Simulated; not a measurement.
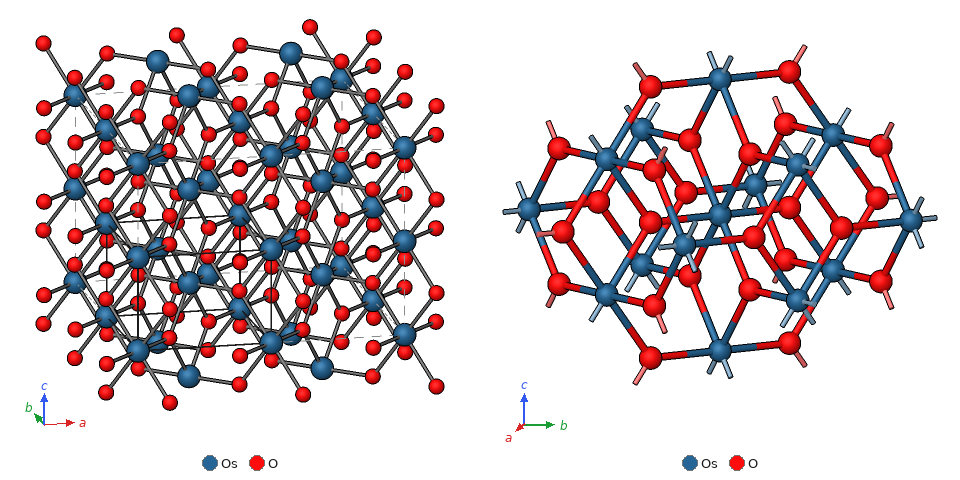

Left: the structure. Right: its underlying net. Nodes are coloured by element. Short stubs are edges that leave the cut-out.

OsO2 (space group P4_2/mnm, No. 136): the geometry relaxed with the program, DFT, PAW plane waves, r2scan+U; the starting structure was generated, so it need not be a known form of this composition.

Bonds are taken as O–Os below 2.3 Å; no other contact counts. Simplification: prune 0- and 1-connected atoms, fold 2-connected ones into links.

The result is a binodal (3,6)-connected, three-periodic net: O is a 3-connected node; Os is a 6-connected node, in the ratio 2:1. It is the rtl net, known from rutile. It is a single net, without interpenetration.

```tsv
node	links	point symbol	coordination sequence
O	3	4·6²	3 14 19 62 51 144 99 254
Os	6	4²·6¹⁰·8³	6 10 38 34 102 74 198 130
```

Time and hardware: the run behind this (6 atoms in its input) needed 10 min of wall time on 2 threads (processor not recorded). The program was a development build.
